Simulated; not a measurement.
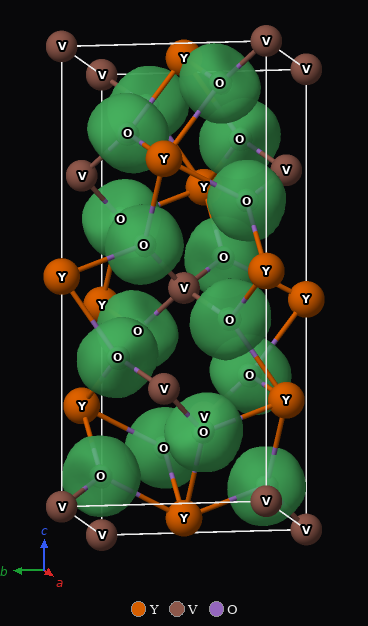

YVO4. Isosurface of the electron localisation function at 0.6 (green), seen at an oblique angle. Only the valence region is drawn (cores and ρ < 0.01 e/Å³ removed). Sticks mark near contacts.

Space group I4₁/a; a generated structure, not necessarily the stable one; computed without spin polarisation.

The calculation used DFT r2SCAN, scalar-relativistic, plane waves, PAW.

Core electrons are frozen (PAW), and the valence fields are smoothed inside the atomic spheres.

Input file:

```
crystal:
  lattice:
    - [-2.515, 2.515, 5.615]
    - [2.515, -2.515, 5.615]
    - [2.515, 2.515, -5.615]
  atoms:
    - { symbol: "Y", position: [0.875, 0.625, 0.25] }
    - { symbol: "Y", position: [0.125, 0.375, 0.75] }
    - { symbol: V, position: [0.375, 0.125, 0.25] }
    - { symbol: V, position: [0.625, 0.875, 0.75] }
    - { symbol: O, position: [0.1422, 0.2884, 0.3406] }
    - { symbol: O, position: [0.8578, 0.7116, 0.6594] }
    - { symbol: O, position: [0.7884, 0.9478, 0.1462] }
    - { symbol: O, position: [0.2116, 0.0522, 0.8538] }
    - { symbol: O, position: [0.4478, 0.8016, 0.1594] }
    - { symbol: O, position: [0.5522, 0.1984, 0.8406] }
    - { symbol: O, position: [0.3016, 0.6422, 0.3538] }
    - { symbol: O, position: [0.6984, 0.3578, 0.6462] }
scf:
  occupations: { method: fixed }
output:
  forces: true
  stress: true
  eigenvalues: true
  write_density: true
  write_potential: true
  elf: true
  volumetric_format: npy
hamiltonian:
  xc: r2scan
basis:
  ecutwfc: 520
kpoints:
  mp_grid: { grid: [5, 5, 5] }
relax:
  f_tol: 0.003
  max_steps: 60
  cell: { stress_tol: 0.02, p_target: 0 }
```

Run with:

```sh
dft run input.yaml --threads 4 --pin off --max-ram 10240MiB --backend cpu --events-out ev --progress --plain --runs-dir out
```

Below, planes, directions and counts refer to the conventional cell (a = 5.03 Å, b = 5.03 Å, c = 11.20 Å, α = 90.00°, β = 90.00°, γ = 90.00°).

The fields are those of the relaxed geometry.

### Identify the bonds, lone pairs and shells in this picture.

The ELF exceeds this value in 16 regions wrapped around O (the valence shell of each), counted in one cell of 24 atoms. Any copies at cell faces, edges or corners count once. Along the contacts the grid gives the following. V–O (1.72 Å): the ELF peaks at about 0.80 in the valence shell of O, 0.5 Å from its nucleus, and is about 0.30 at the midpoint. Y–O (2.35 Å): the ELF peaks at about 0.85 in the valence shell of O, 0.6 Å from its nucleus, and drops to about 0.10 between the two atoms (a closed-shell, largely ionic contact).

### Does the calculation give a band gap?

It is gapped, with a Kohn–Sham gap of 3.2 eV at the computed k-points (the band edges may lie off the mesh, which would make the gap smaller).

Time and hardware: the r2SCAN cell relaxation behind this (12 atoms in its input) took 51 s on 4 threads of Arm Neoverse V2, with a peak memory of 1.2 GiB. The host was shared, so the time is rough. The program was a development build.
